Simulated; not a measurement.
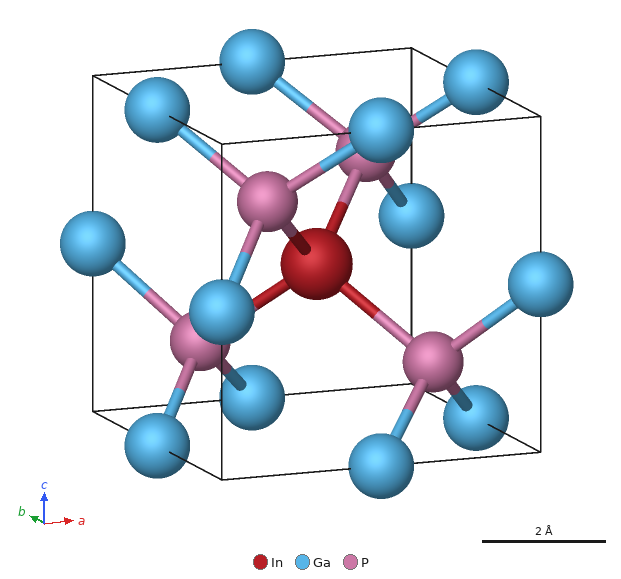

The image is a ball-and-stick drawing of a crystal, viewed slightly off an axis. Lines trace the edges of the simulation cell.

Here is the input:
```yaml
crystal:
  lattice:
    - [5.620898, 0.0, 0.0]
    - [0.0, 5.620898, 0.0]
    - [0.0, 0.0, 5.620898]
  atoms:
    - { symbol: In, position: [0.5, 0.5, 0.5] }
    - { symbol: Ga, position: [0.0, 0.0, 0.5] }
    - { symbol: Ga, position: [0.0, 0.5, 0.0] }
    - { symbol: Ga, position: [0.5, 0.0, 0.0] }
    - { symbol: P, position: [0.760013, 0.760013, 0.760013] }
    - { symbol: P, position: [0.760013, 0.239987, 0.239987] }
    - { symbol: P, position: [0.239987, 0.760013, 0.239987] }
    - { symbol: P, position: [0.239987, 0.239987, 0.760013] }
basis:
  ecutwfc: 500
kpoints:
  mp_grid: { grid: [6, 6, 6] }
  band_path:
    path:
      - [[0.0, 0.0, 0.0], [0.0, 0.5, 0.0], [0.5, 0.5, 0.0], [0.0, 0.0, 0.0], [0.5, 0.5, 0.5], [0.0, 0.5, 0.0]]
      - [[0.5, 0.5, 0.5], [0.5, 0.5, 0.0]]
    npoints: 14
hamiltonian:
  xc: r2scan
scf:
  occupations: { method: gaussian, width: 0.02 }
  n_extra_bands: 20
output:
  forces: true
  stress: true
  eigenvalues: true
  populations: true
  dos: { projected: true, de: 0.02, nscf_kmesh: { grid: [9, 9, 9] } }
  bader: true
  write_density: true
  write_potential: true
  elf: true
  volumetric_format: npy
```
Run as:
```sh
dft run input.yaml --threads 4 --pin off --max-ram 8192MiB --backend cpu --events-out ev --progress --plain --runs-dir out
```

Electronic-structure method: DFT r2SCAN, scalar-relativistic, plane waves, PAW. Parameters: a 500 eV plane-wave basis, k-point mesh 6×6×6, Gaussian smearing of 0.02 eV, no spin polarisation.

> List the Bader charges.

In +0.94 e; Ga +0.91 e; P -0.92 e.

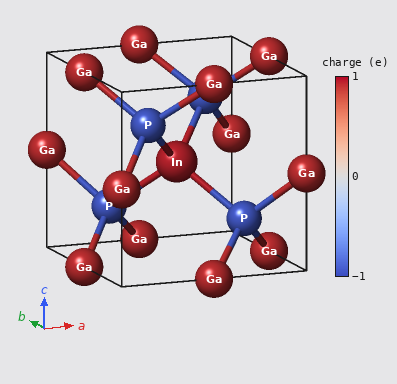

The atoms coloured by those charges.

The initial geometry was a structure type filled with these elements by a generator (whether the compound takes this form wasn't checked). Earlier steps of the study may have refined or changed the cell and positions. The program was used for an electronic-structure calculation on it.

Time and hardware: the r2SCAN single point behind this (8 atoms in its input) took 75 s on 4 threads of Arm Neoverse V2, with a peak memory of 1.2 GiB. The host was shared, and the program was a development build.
